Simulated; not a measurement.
## Ti: a changed input and its effect

System: Ti (1 atom in the cell).
Method of the first run: DFT, LDA, plane waves, PAW, no spin polarisation.

The structure was built on a prototype by a generator; it need not be a known phase. Text and figures count atoms from 1; the logs count them from 0 in places.

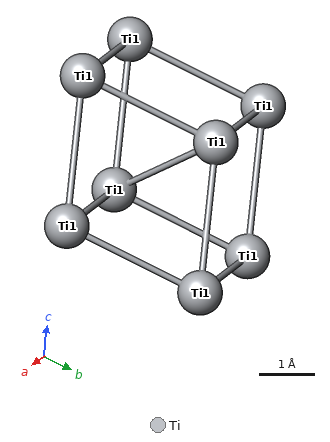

Fig. 1: The structure as given in the input (ball-and-stick view of the cell of the calculation, seen slightly off an axis; atoms are numbered from 1 in the order of the input). An atom can appear more than once, as a periodic image. Near neighbours in the periodic cell (some may lie outside the picture): Ti has 8 Ti at 2.76 Å.

### Input, the first run
```yaml
crystal:
  lattice:
    - [-1.5911292954, 1.5911292954, 1.5911292954]
    - [1.5911292954, -1.5911292954, 1.5911292954]
    - [1.5911292954, 1.5911292954, -1.5911292954]
  atoms:
    - { symbol: Ti, position: [0.0, 0.0, 0.0] }
kpoints:
  mp_grid: { grid: [19, 19, 19] }
scf:
  occupations: { method: fermi_dirac, width: 0.001 }
  n_extra_bands: 2
hamiltonian:
  xc: lda
  pseudopotentials: { kind: paw }
output:
  forces: true
  stress: true
relax:
  f_tol: 0.005
  max_steps: 40
  cell: {}
```

Launched with:
```bash
dft run input.yaml --threads 1 --pin off --max-ram 2048MiB --backend cpu --events-out ev --progress --plain --runs-dir out
```

Hardware: 1 thread of Arm Neoverse V1, 24 GiB of memory available, shared host.

### Output, shortened to warnings, some set-up lines, iterations and results (the first run)
```
Basis set: ecut = 420 eV, 321 PW (Γ)
Symmetry: 48 space group operations
k-points: 220 of 6859
Initial density: superposition of atomic densities (neutral atoms: chi_scale 0, normalization atom), corrected by the library's trained network
[...]
SCF iter   1: F=—  HF=-2450.211961 eV  |F-HF|=—  |Δ(HF+E_count)|=         —  Δρ=5.78e-3  dr2=2.71e-3  ethr=1.77e-3  ⟨swp⟩=4.1  Hψ=10121  notcnv=0
SCF iter   2: F=—  HF=-2450.211521 eV  |F-HF|=—  |Δ(HF+E_count)|=   4.40e-4  Δρ=2.73e-3  dr2=5.38e-4  ethr=2.26e-5  ⟨swp⟩=2.0  Hψ=3949  notcnv=0
SCF iter   3: F=—  HF=-2450.211520 eV  |F-HF|=—  |Δ(HF+E_count)|=   6.39e-7  Δρ=6.34e-4  dr2=6.52e-5  ethr=4.48e-6  ⟨swp⟩=3.0  Hψ=3474  notcnv=0
SCF iter   4: F=—  HF=-2450.211503 eV  |F-HF|=—  |Δ(HF+E_count)|=   1.76e-5  Δρ=1.53e-4  dr2=2.28e-6  ethr=5.44e-7  ⟨swp⟩=2.9  Hψ=3383  notcnv=0
SCF iter   5: F=-2450.211502 eV  HF=-2450.211502 eV  |F-HF|=2.19e-9  |Δ(HF+E_count)|=   4.27e-7  Δρ=1.07e-5  dr2=5.07e-9  ethr=1.90e-8  ⟨swp⟩=1.9  Hψ=2225  notcnv=0
[... 20 lines ...]
SCF iter   2: F=—  HF=-2450.213396 eV  |F-HF|=—  |Δ(HF+E_count)|=   2.29e-8  Δρ=8.49e-6  dr2=2.65e-9  ethr=9.99e-11  ⟨swp⟩=1.0  Hψ=1760  notcnv=0
SCF iter   3: F=—  HF=-2450.213396 eV  |F-HF|=—  |Δ(HF+E_count)|=   7.95e-9  Δρ=8.68e-7  dr2=9.87e-11  ethr=2.21e-11  ⟨swp⟩=2.8  Hψ=2366  notcnv=0
SCF iter   4: F=-2450.213396 eV  HF=-2450.213396 eV  |F-HF|=0.00e0  |Δ(HF+E_count)|=  3.50e-11  Δρ=6.27e-8  dr2=1.62e-13  ethr=1.00e-12  ⟨swp⟩=4.2  Hψ=6637  notcnv=0
SCF 5 converged in 4 iterations: F = -2450.213396 eV  dr2 = 1.62e-13
relax step   5: F+E_penalty+E_count = -2450.21339611 eV  Δ(F+E_penalty+E_count) = +5.744e-5 eV  max|allowed force component| = 0.000e0 eV/Å  Δτ_max = 0.0000 Å  P = -0.010 GPa …
basis re-selected at this cell: Δ(F+E_penalty+E_count) = +5.744e-5 eV, ΔP = -0.010 GPa vs the last step (what re-selecting the basis moved, of the pressure what is left beyond the Pulay correction that the steps carried, after the strain that the cell walked since its last selection, with what the …
SCF converged after 4 iterations
Free energy (F): -2450.213396 eV
Harris-Foulkes:  -2450.213396 eV  (|F-HF|=0.00e0)
Internal energy: -2450.213389 eV  (E = F + TS)
E sigma→0 (E₀):  -2450.213392 eV
Entropy (-TS):   -0.000008 eV (-0.008 meV/atom)
Fermi energy:    14.313776 eV
--- Per-component energies (eV) ---
  E_band       = -138.393108
  E_kinetic    = 274.958302
  E_local      = -766.530423  (includes V_loc(G=0)·N_el)
  E_nonlocal   = 12.721286
  E_hartree    = 317.797657
  E_xc         = -97.275608
  E_vxc        = -122.449137  (∫ρ·V_xc dr)
  E_paw        = -999.612925  (= ΣΔE_a)
  E_vpaw       = -172.688553  (= ΣTr[D̂ρ^β])
  E_aug_tail   = 0.000099  (compensation charges beyond the density's cutoff)
  E_ewald      = -1192.597726
  E_core_change = 0.325950  (= ΣΔE_core)
  E_smearing   = -0.000008  (= −TS)
  E_closure    = -0.000000  (closes the sum)
  Σ components = -2450.213396   (vs F -2450.213396, Δ=0.00e0)
--- Forces (eV/Å), atoms counted from 1 ---
  atom   1  Ti    -0.00000000    -0.00000000    -0.00000000
  max |Σ_I F_I| component: 1.46e-31 eV/Å
--- Stress (GPa, compression-positive) ---
       -0.009866      -0.000000       0.000000
        0.000000      -0.009866       0.000000
        0.000000      -0.000000      -0.009866
  P = ⅓ Tr σ = -0.0099 GPa (-0.099 kbar)
--- Relaxed structure (4 steps of the walk, 4 accepted, 1 SCFs on fresh bases) ---
  F+E_penalty+E_count = -2450.21339611 eV   max|allowed force component| = 0.000e0 eV/Å   (the final SCF, on the basis selected at the relaxed cell)
  cell:  # Å, volume = 15.8333 Å³
    - [-1.5818679949073478, 1.5818679949073478, 1.5818679949073478]
    - [1.5818679949073478, -1.5818679949073478, 1.5818679949073478]
    - [1.5818679949073478, 1.5818679949073478, -1.5818679949073478]
  atoms:
    - { symbol: Ti, position: [0.0, 0.0, 0.0] }
```

For the second run the input was changed thus:
```diff
-  occupations: { method: fermi_dirac, width: 0.001 }
-  n_extra_bands: 2
+  occupations: { method: fermi_dirac, width: 0.08 }
```

What does this change do to the results?

The energy of the second run (smearing taken to zero) is 1.1 meV per atom higher, which comes mainly from the change of smearing; a solver setting shouldn't move a converged energy. The volume per atom goes from 15.83 to 15.89 Å³. The free energy holds the term −TS of the smearing, so it falls as the width grows. The number of SCF iterations is the same.

### Output, shortened to warnings, some set-up lines, iterations and results (the second run)
```
Basis set: ecut = 420 eV, 321 PW (Γ)
Symmetry: 48 space group operations
k-points: 220 of 6859
Initial density: superposition of atomic densities (neutral atoms: chi_scale 0, normalization atom), corrected by the library's trained network
[...]
SCF iter   1: F=—  HF=-2450.232911 eV  |F-HF|=—  |Δ(HF+E_count)|=         —  Δρ=5.68e-3  dr2=2.57e-3  ethr=1.77e-3  ⟨swp⟩=4.6  Hψ=11806  notcnv=0
SCF iter   2: F=—  HF=-2450.232500 eV  |F-HF|=—  |Δ(HF+E_count)|=   4.11e-4  Δρ=2.69e-3  dr2=5.43e-4  ethr=2.14e-5  ⟨swp⟩=1.0  Hψ=3960  notcnv=0
SCF iter   3: F=—  HF=-2450.232486 eV  |F-HF|=—  |Δ(HF+E_count)|=   1.46e-5  Δρ=2.67e-4  dr2=1.03e-5  ethr=4.52e-6  ⟨swp⟩=1.0  Hψ=2200  notcnv=0
SCF iter   4: F=—  HF=-2450.232482 eV  |F-HF|=—  |Δ(HF+E_count)|=   3.93e-6  Δρ=7.86e-5  dr2=5.65e-7  ethr=8.60e-8  ⟨swp⟩=2.2  Hψ=3354  notcnv=0
SCF iter   5: F=-2450.232482 eV  HF=-2450.232482 eV  |F-HF|=2.89e-8  |Δ(HF+E_count)|=   6.86e-8  Δρ=1.79e-5  dr2=4.31e-8  ethr=4.70e-9  ⟨swp⟩=1.8  Hψ=2484  notcnv=0
[... 18 lines ...]
SCF iter   3: F=—  HF=-2450.233689 eV  |F-HF|=—  |Δ(HF+E_count)|=  5.91e-10  Δρ=2.48e-6  dr2=6.97e-10  ethr=1.35e-11  ⟨swp⟩=1.9  Hψ=2692  notcnv=0
SCF iter   4: F=—  HF=-2450.233689 eV  |F-HF|=—  |Δ(HF+E_count)|=  2.08e-10  Δρ=4.62e-7  dr2=1.10e-11  ethr=5.81e-12  ⟨swp⟩=2.1  Hψ=3235  notcnv=0
SCF iter   5: F=-2450.233689 eV  HF=-2450.233689 eV  |F-HF|=4.55e-13  |Δ(HF+E_count)|=  1.18e-11  Δρ=1.75e-8  dr2=1.01e-14  ethr=1.00e-12  ⟨swp⟩=4.2  Hψ=7273  notcnv=0
SCF 4 converged in 5 iterations: F = -2450.233689 eV  dr2 = 1.01e-14
relax step   4: F+E_penalty+E_count = -2450.23368915 eV  Δ(F+E_penalty+E_count) = +4.742e-5 eV  max|allowed force component| = 0.000e0 eV/Å  Δτ_max = 0.0000 Å  P = -0.021 GPa …
basis re-selected at this cell: Δ(F+E_penalty+E_count) = +4.742e-5 eV, ΔP = -0.007 GPa vs the last step (what re-selecting the basis moved, of the pressure what is left beyond the Pulay correction that the steps carried, after the strain that the cell walked since its last selection, with what the …
SCF converged after 5 iterations
Free energy (F): -2450.233689 eV
Harris-Foulkes:  -2450.233689 eV  (|F-HF|=4.55e-13)
Internal energy: -2450.190925 eV  (E = F + TS)
E sigma→0 (E₀):  -2450.212307 eV
Entropy (-TS):   -0.042764 eV (-42.764 meV/atom)
Fermi energy:    14.244630 eV
--- Per-component energies (eV) ---
  E_band       = -139.103523
  E_kinetic    = 274.866622
  E_local      = -768.360952  (includes V_loc(G=0)·N_el)
  E_nonlocal   = 12.707313
  E_hartree    = 318.368616
  E_xc         = -97.241634
  E_vxc        = -122.404424  (∫ρ·V_xc dr)
  E_paw        = -999.591281  (= ΣΔE_a)
  E_vpaw       = -172.649416  (= ΣTr[D̂ρ^β])
  E_aug_tail   = 0.000100  (compensation charges beyond the density's cutoff)
  E_ewald      = -1191.265659
  E_core_change = 0.325950  (= ΣΔE_core)
  E_smearing   = -0.042764  (= −TS)
  E_closure    = 0.000000  (closes the sum)
  Σ components = -2450.233689   (vs F -2450.233689, Δ=0.00e0)
--- Forces (eV/Å), atoms counted from 1 ---
  atom   1  Ti    -0.00000000    -0.00000000    -0.00000000
  max |Σ_I F_I| component: 9.24e-32 eV/Å
--- Stress (GPa, compression-positive) ---
       -0.021245       0.000000       0.000000
        0.000000      -0.021245      -0.000000
       -0.000000       0.000000      -0.021245
  P = ⅓ Tr σ = -0.0212 GPa (-0.212 kbar)
--- Relaxed structure (3 steps of the walk, 3 accepted, 1 SCFs on fresh bases) ---
  F+E_penalty+E_count = -2450.23368915 eV   max|allowed force component| = 0.000e0 eV/Å   (the final SCF, on the basis selected at the relaxed cell)
  cell:  # Å, volume = 15.8864 Å³
    - [-1.5836368313884137, 1.5836368313884137, 1.5836368313884137]
    - [1.5836368313884137, -1.5836368313884137, 1.5836368313884137]
    - [1.5836368313884137, 1.5836368313884137, -1.5836368313884137]
  atoms:
    - { symbol: Ti, position: [0.0, 0.0, 0.0] }
```

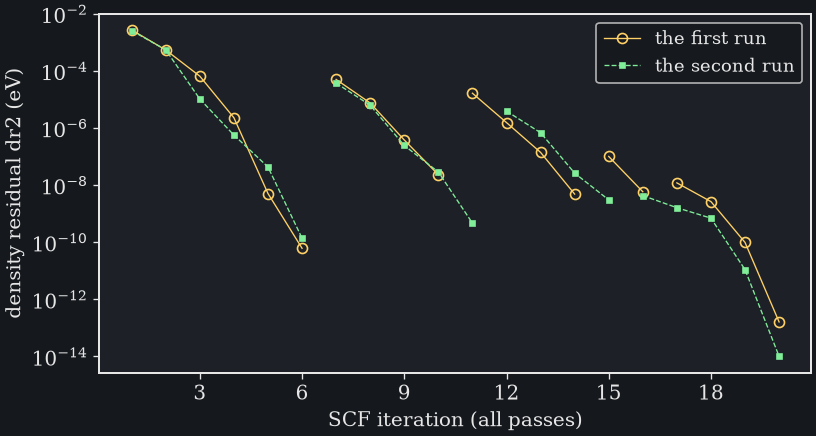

Fig. 2: Convergence of the two runs: density residual dr2 against the SCF iteration. A break in a curve parts two SCF passes. The first run takes 20 iterations in all, and the second run takes 20.

### The two runs side by side

| quantity | the first run | the second run |
| --- | --- | --- |
| outcome | converged | converged |
| free energy per atom (eV) | −2450.2134 | −2450.2337 |
| energy per atom, smearing taken to zero (eV) | −2450.2134 | −2450.2123 |
| pressure (GPa) | −0.01 | −0.02 |
| volume per atom (Å³) | 15.83 | 15.89 |
| largest force (eV/Å) | 0.000 | 0.000 |
| SCF iterations | 20 | 20 |
| irreducible k-points | 220 | 220 |
| wall time (shared host) | 9 s | 8.5 s |
